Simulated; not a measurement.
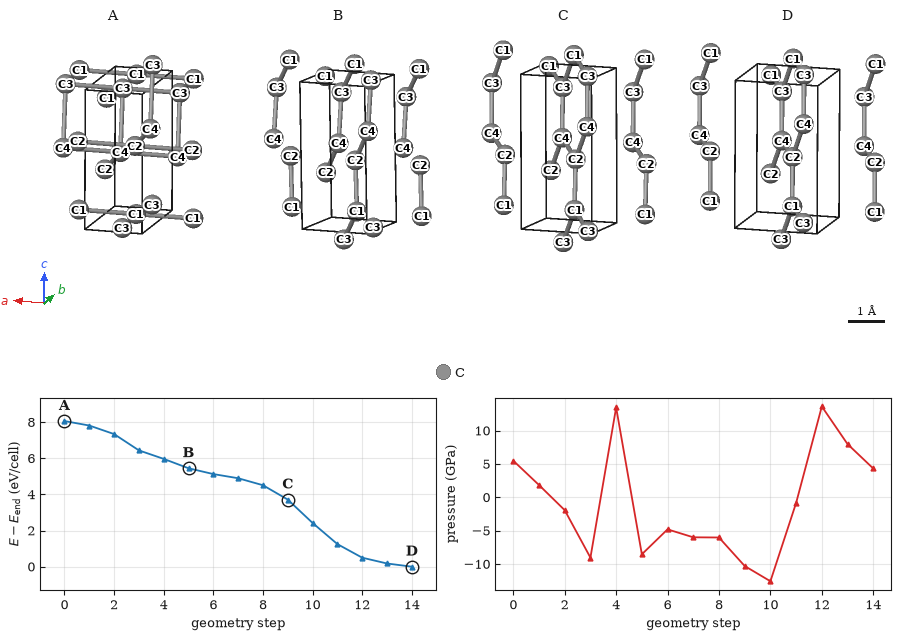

Frames of a relaxation of crystalline C (a generated structure, set up in P1) (coarse preliminary run), marked on the history of the run. Style: ball-and-stick. Shown: the cell of the calculation, from a free direction.

Computed with DFT PBE, scalar-relativistic, plane waves, PAW.

Input file:
```yaml
crystal:
  lattice:
    - [-0.0013114224, -1.6739623259, -0.0203098274]
    - [-3.3953693103, -0.0026228448, -0.021008425]
    - [-0.025559315, -0.0494187712, -4.0283810179]
  atoms:
    - { symbol: C, position: [0.4921334803, 0.7459378229, 0.0012501351] }
    - { symbol: C, position: [0.5303227104, 0.7728141969, 0.483356246] }
    - { symbol: C, position: [0.4726644445, 0.2455713453, -0.0143810873] }
    - { symbol: C, position: [0.5048793648, 0.2356766349, 0.5297747063] }
basis:
  ecutwfc: 420
kpoints:
  mp_grid: { grid: [12, 6, 6] }
hamiltonian:
  xc: pbe
scf:
  occupations: { method: gaussian, width: 0.2 }
  lower_state_search: "off"
output:
  forces: true
  stress: true
  eigenvalues: true
relax:
  adjacent_minimum: "off"
  f_tol: 0.025
  max_steps: 60
  cell: { stress_tol: 0.25 }
```

Run as
```bash
dft run input.yaml --threads 1 --pin off --max-ram 2560MiB --backend cpu --events-out ev --progress --plain --runs-dir out
```

Question: What happens along the run?

Answer: The run was cut off at its time limit before the relaxation converged, so the last structure is only a point on the way. Over 14 geometry steps the energy falls by 8.062 eV per cell of the calculation. The largest force component goes from 1.6 to 0.29 eV/Å. The pressure goes from 5.49 to 4.32 GPa. C1 moves most relative to the cell: 0.35 Å along +c. Cell: a 1.674 → 2.410 Å (+44.0 %), b 3.395 → 2.474 Å (−27.1 %), c 4.029 → 4.275 Å (+6.1 %), α 89.3° → 90.1°, β 88.6° → 89.4°, γ 89.9° → 90.1°. Volume +11.4 %. Among the contacts that change: C1–C2 2.087 → 2.845 Å, C1–C1 1.674 → 2.410 Å, C1–C2 (another image) 1.948 → 1.430 Å, C3–C4 1.837 → 1.425 Å. New near contacts form, among them: C1–C2 (1.95 → 1.43 Å). Among the angles between lasting bonds that change: C1–C3–C1 175.2° → 120.3°, C4–C2–C4 167.1° → 120.3°, C1–C3–C4 90.4° → 120.1°. Within 0.06 Å the space group is P1 at the start and P6/mmm at the end; at a tighter tolerance it can be lower. Cost: 4.1 min on 1 thread of Intel(R) Xeon(R) Processor @ 2.50GHz (Skylake/Cascade Lake) (shared host), peak memory 0.38 GiB. From step 0 to 5: C1 moves most (0.39 Å), volume +21.5 %, energy −2.614 eV per cell of the calculation. From step 5 to 9: C1 moves most (0.10 Å), volume −6.1 %, energy −1.734 eV per cell of the calculation. From step 9 to 14: C2 moves most (0.06 Å), volume −2.5 %, energy −3.714 eV per cell of the calculation.

```csv
step,"E − E(0), meV/atom","largest force component, eV/Å","pressure, GPa","volume, Å³/atom"
0,0.00,1.5737,5.49,5.723
1,-62.03,2.2028,1.84,5.811
2,-180.37,2.5520,-1.92,5.960
3,-406.01,2.1100,-9.04,6.375
4,-523.79,5.2841,13.47,6.716
5,-653.49,1.4003,-8.54,6.956
6,-733.96,0.4530,-4.80,7.136
7,-791.48,0.5231,-5.99,6.975
8,-888.23,1.2799,-6.02,6.739
9,-1087.05,2.0139,-10.29,6.534
10,-1410.37,2.4043,-12.58,6.323
11,-1703.05,1.3116,-0.84,6.109
12,-1891.10,0.3705,13.62,6.041
13,-1971.47,0.3146,7.98,6.215
14,-2015.56,0.2905,4.32,6.374
```
